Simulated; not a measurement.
InSb

Input file:

```
crystal:
  lattice:
    - [0.0, 3.2397, 3.2397]
    - [3.2397, 0.0, 3.2397]
    - [3.2397, 3.2397, 0.0]
  atoms:
    - { symbol: In, position: [0.0, 0.0, 0.0] }
    - { symbol: Sb, position: [0.25, 0.25, 0.25] }
scf:
  occupations: { method: gaussian, width: 0.01 }
  n_extra_bands: 8
output:
  eigenvalues: true
  eigenstates:
    kpoints:
      - [0, 0, 0]
      - [0, 0.0015, 0.0015]
      - [0, 0.003, 0.003]
      - [0, 0.0045, 0.0045]
      - [0, 0.006, 0.006]
      - [0.001061, 0.001061, 0.002121]
      - [0.002121, 0.002121, 0.004243]
      - [0.003182, 0.003182, 0.006364]
      - [0.004243, 0.004243, 0.008485]
    e_range: [-1.5, 2]
  write_density: true
  write_potential: true
  elf: true
  volumetric_format: npy
hamiltonian:
  xc: hse06
  pseudopotentials: { kind: paw_fr }
kpoints:
  mp_grid: { grid: [6, 6, 6] }
magnetization:
  noncollinear: true
  spin_orbit: true
```

Run with:

```sh
dft run input.yaml --threads 8 --pin off --max-ram 16384MiB --backend cpu --events-out ev --progress --plain --runs-dir out
```

Below, planes, directions and counts refer to the conventional cell (a = 6.48 Å, b = 6.48 Å, c = 6.48 Å, α = 90.00°, β = 90.00°, γ = 90.00°).

Space group F-43m; a generated structure, not necessarily the stable one.

Method: DFT HSE06, spin-orbit coupling, plane waves, PAW.

In a PAW calculation such maps are meaningful between the atoms, not at the nuclei.

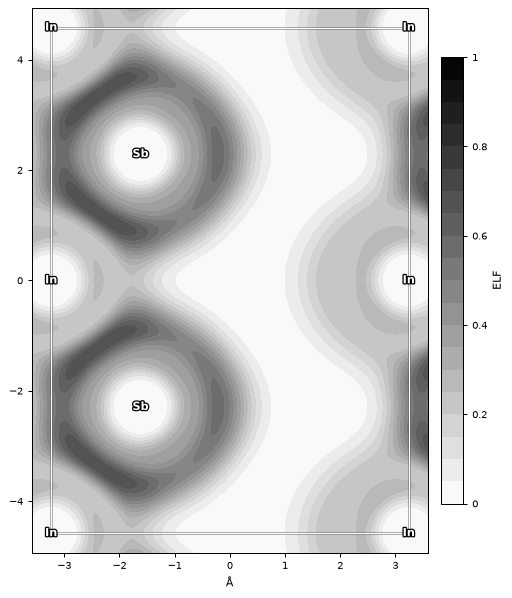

Figure 1. ELF on the (101) plane of the conventional cell.

### Describe what can be read from this map.

The plane passes through In and Sb nuclei. In–Sb (2.81 Å): the ELF peaks at about 0.70 between the atoms.

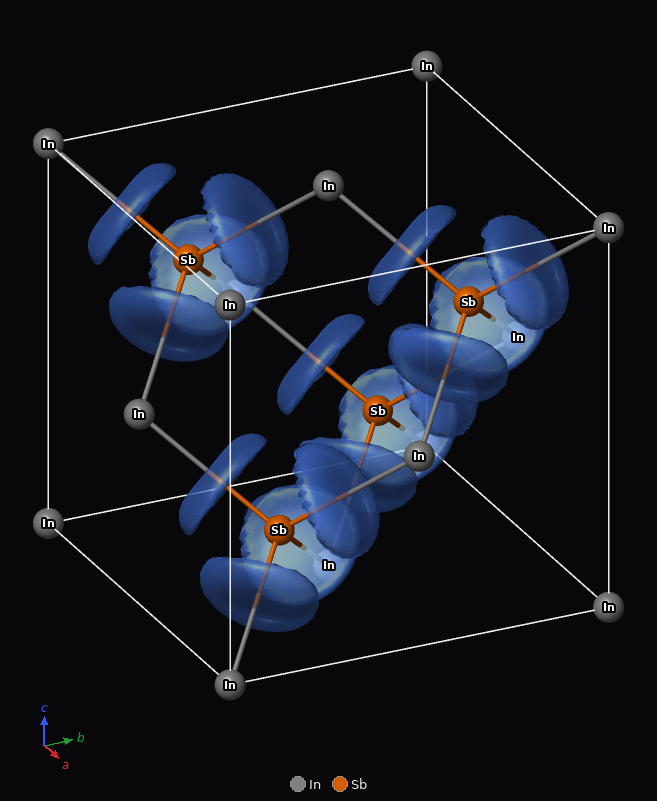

Figure 2. Isosurface of the ELF at 0.6 (blue), seen at an oblique angle. Core shells and regions of very low density are left out. Sticks mark near contacts.

### Where are the electrons localised?

At this value the surface marks out 16 regions between bonded In–Sb atoms (shared pairs), counted in one cell of 8 atoms. Regions shared between cells count once.

Timing: the HSE06 single point with spin-orbit coupling behind this (2 atoms in its input) took 4 min of wall time on 8 threads of Arm Neoverse V1, with a peak memory of 4 GiB. The host was shared with other jobs. The program was a development build.
